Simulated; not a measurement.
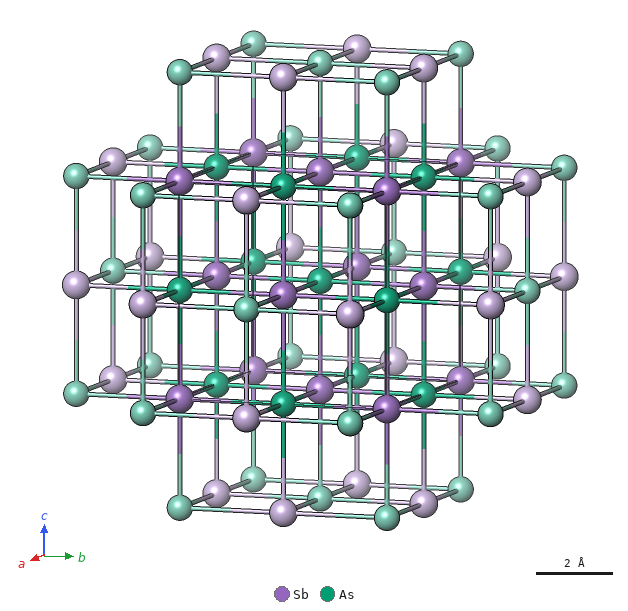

Drawn in the ball-and-stick manner and seen slightly off an axis. Lines trace the edges of the conventional unit cell. Neighbours across the faces are drawn wherever a bond reaches them, in fainter colours.

SbAs, rock salt (NaCl type), space group Fm-3m (No. 225), a = 5.850 Å, b = 5.850 Å, c = 5.850 Å, α = 90.00°, β = 90.00°, γ = 90.00°. The model was built from a structure based on an entry of the Crystallography Open Database. Earlier steps of the study, as a rule a relaxation of our own, may have changed the cell and positions, so they can lie some per cent off the listed ones. It went into a calculation with the program.

This one geometry was computed with an electronic-structure code (DFT, plane waves, PAW) at three levels of theory: r2SCAN, PBE with spin-orbit coupling and PBE.

Which level gives the highest pressure at this volume, and what does that say about its equilibrium volume?

Highest: PBE with spin-orbit coupling (0.1 GPa) and PBE (0.0 GPa), which points to the largest equilibrium volume. Lowest, with the smallest volume: r2SCAN (-1.6 GPa). Levels within 0.5 GPa of each other can't be told apart.

How does the band gap change with the level of theory?

All levels give a metal, though semilocal functionals underestimate gaps and can close a small one.

Collect the results in a table.

| level | cutoff (eV) | k-mesh of the run's cell | gap (eV) | pressure (GPa) |
| --- | --- | --- | --- | --- |
| r2SCAN | 500 | 16×16×16 | metal | -1.6 |
| PBE with spin-orbit coupling | 420 | 16×16×16 | metal | 0.1 |
| PBE | 420 | 16×16×16 | metal | 0.0 |

Gaps are taken on the k-mesh, the band path or extra points of each run.

Wall times with 2 atoms in the input: PBE single point, 29 s; r2SCAN single point, 51 s; PBE single point with spin-orbit coupling, 90 s. They ran on one thread of Arm Neoverse V1. Launch command: `dft run input.yaml --threads 1 --pin off --max-ram 2560MiB --backend cpu --events-out ev --progress --plain --runs-dir out`. This isn't a like-for-like benchmark. The hosts were shared with other jobs. The program was a development build.
